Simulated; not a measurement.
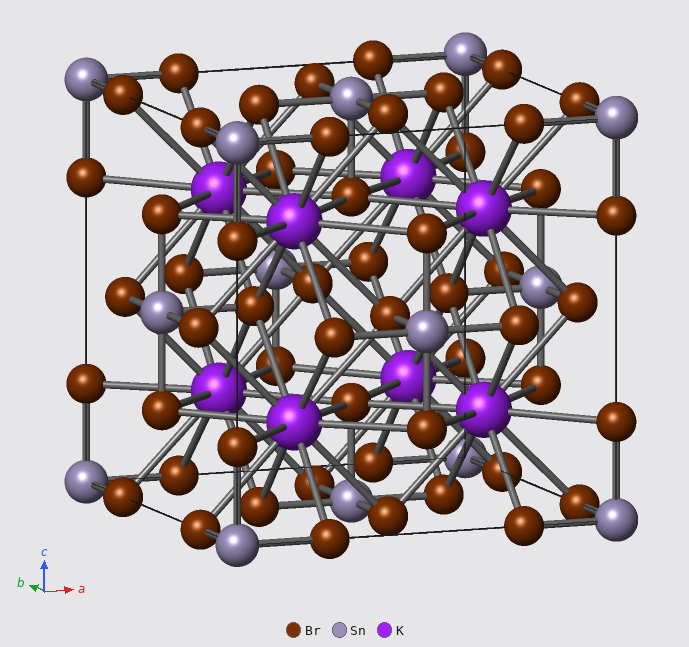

The crystal in a ball-and-stick representation, seen slightly off an axis. The wireframe shows the conventional unit cell. Cell: a = 10.86 Å, b = 10.86 Å, c = 10.86 Å, α = 90.00°, β = 90.00°, γ = 90.00°.

Origin of the cell: a generated cell, made by putting these elements into a known structure type (the compound may or may not exist in this form). The picture shows the end point of a geometry optimisation with DFT, PAW plane waves, PBE.

Q: Describe the crystal.

A: The solid is K2SnBr6. Symmetry: Fm-3m (No. 225), face-centred cubic lattice. Content of the cell: 8 K, 4 Sn, 24 Br (Z = 4). Br is coordinated by four K and one Sn in a distorted square pyramidal arrangement (about 3.8 Å to K, 2.6 Å to Sn). The coordination shell of Sn holds six Br in an octahedral arrangement at about 2.6 Å. Each K atom is coordinated by twelve Br in a cuboctahedral arrangement at about 3.8 Å. With all bonds counted the structure is a three-dimensional framework. Leaving out the bonds to K, what remains is separate SnBr6 groups.

Method: DFT, PAW plane waves, PBE; plane-wave cutoff 420 eV, k-points about 0.26 Å⁻¹ apart, Gaussian smearing of 0.022 eV, no spin polarisation.

Q: Is it conducting or gapped at this level?

A: A semiconductor at this level, with a gap of 1.23 eV on the k-mesh.

Q: What net charge does each kind of atom have (Bader)?

A: K +0.89 e; Sn +1.64 e; Br -0.57 e.

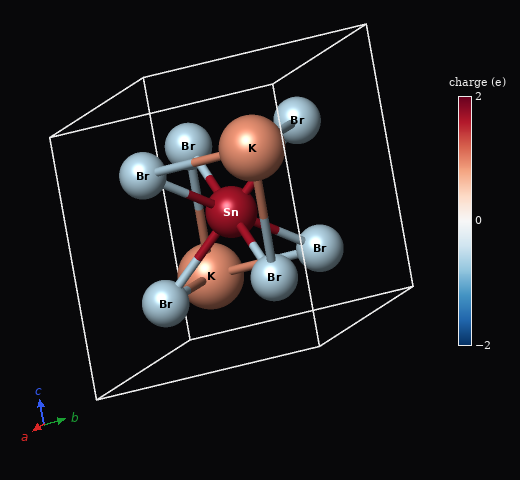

The atoms coloured by those charges. The run's cell of 9 atoms is drawn, so axes and origin can differ from the first picture.

Q: Has the structure come to rest?

A: Yes. All forces vanish to within 0.01 eV/Å. The pressure is 0.0 GPa, close to zero.

Timing: the run behind this (9 atoms in its input) took 31 s of wall time on 2 threads of AMD EPYC 9R45 (Zen 5). Launch command: `dft run input.yaml --threads 2 --pin off --max-ram 3584MiB --backend cpu --events-out ev --progress --plain --runs-dir out`. The host was shared, so the time is rough. The program was a development build.
